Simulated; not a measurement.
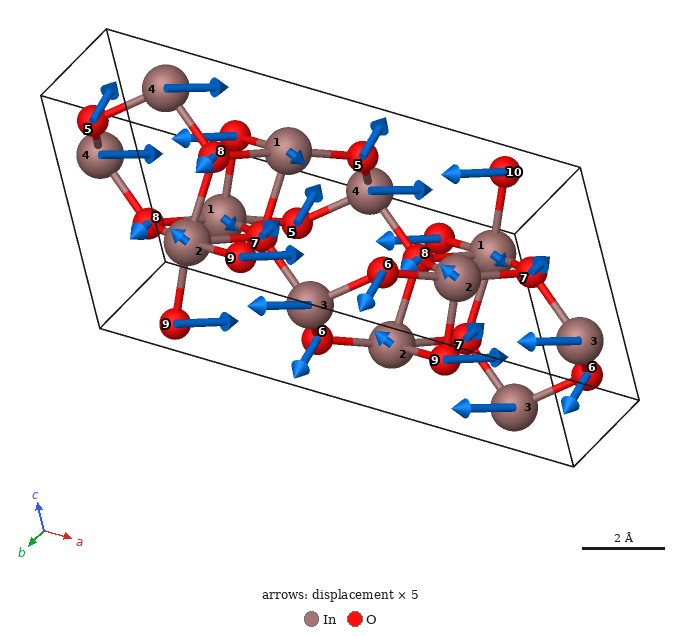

A relaxation of crystalline In₂O₃ (built on the beta-gallia host type). The starting structure is drawn; blue arrows show the displacements (the part carried along by the change of the cell is left out), magnified 5 times.

The picture is a ball-and-stick view of the conventional cell (2 times the calculation's cell), seen from a free direction. Lengths and directions refer to the drawn axes.

The calculation used an electronic-structure code, DFT, r2SCAN, plane waves, PAW.

Input file:
```yaml
crystal:
  lattice:
    - [6.6346868967, -1.7121685659, -0.0829577724]
    - [6.6346868967, 1.7121685659, -0.0829577724]
    - [-1.571928875, 0.0, 6.3677867394]
  atoms:
    - { symbol: In, position: [0.3440550712, 0.3440550712, 0.6801369007] }
    - { symbol: In, position: [0.6559449288, 0.6559449288, 0.3198630993] }
    - { symbol: In, position: [0.8987545424, 0.8987545424, 0.1948832975] }
    - { symbol: In, position: [0.1012454576, 0.1012454576, 0.8051167025] }
    - { symbol: O, position: [0.5102425264, 0.5102425264, 0.7547208056] }
    - { symbol: O, position: [0.4897574736, 0.4897574736, 0.2452791944] }
    - { symbol: O, position: [0.8287165642, 0.8287165642, 0.4478743979] }
    - { symbol: O, position: [0.1712834358, 0.1712834358, 0.5521256021] }
    - { symbol: O, position: [0.174407943, 0.174407943, 0.1232562116] }
    - { symbol: O, position: [0.825592057, 0.825592057, 0.8767437884] }
kpoints:
  mp_grid: { grid: [8, 8, 4] }
hamiltonian:
  xc: r2scan
scf:
  occupations: { method: fermi_dirac, width: 0.02 }
relax:
  f_tol: 0.005
  cell: {}
```

Command:
```bash
dft run input.yaml --threads 2 --pin off --max-ram 20275MiB --backend cpu --events-out ev --progress --plain --runs-dir out
```

**What happened in the run?**

Over 9 accepted moves (10 points after the start) the energy falls by 28.5 meV per atom. Largest force component: 0.17 eV/Å at the start, 0.0033 eV/Å at the end. The pressure goes from −5.41 to 0.02 GPa. At 1 point the geometry stayed and the basis and grid were re-selected for the new cell (energy shift of 0.6 meV per atom at most each time). The largest moves relative to the cell, 0.38 Å, are those of O9 and O10. O9 goes along [3 0 2]. By element the largest moves are O 0.38 Å, In 0.37 Å. The drawn cell changes as follows: a 13.270 → 12.125 Å (−8.6 %), b 3.424 → 3.305 Å (−3.5 %), c 6.559 → 6.862 Å (+4.6 %), β 104.6° → 106.3°; the volume changes by −8.5 %. Near-neighbour distances that change, for instance: In3–O9 3.363 → 2.511 Å, In1–O7 2.267 → 2.152 Å, In1–O10 2.194 → 2.301 Å, In1–O5 2.135 → 2.060 Å. New near contacts form: In3–O9 (3.36 → 2.51 Å), In4–O10 (3.36 → 2.51 Å). Bond angles that change, for instance: O8–In4–O9 127.6° → 147.7°, In2–O7–In3 108.7° → 90.5°, O10–In1–O10 102.6° → 91.8°. The space group stays C2/m (No. 12). The run took 3.9 min on 2 threads of AMD EPYC 7R13 Processor (Zen 3), with other jobs on the host, peak memory 1.2 GiB.
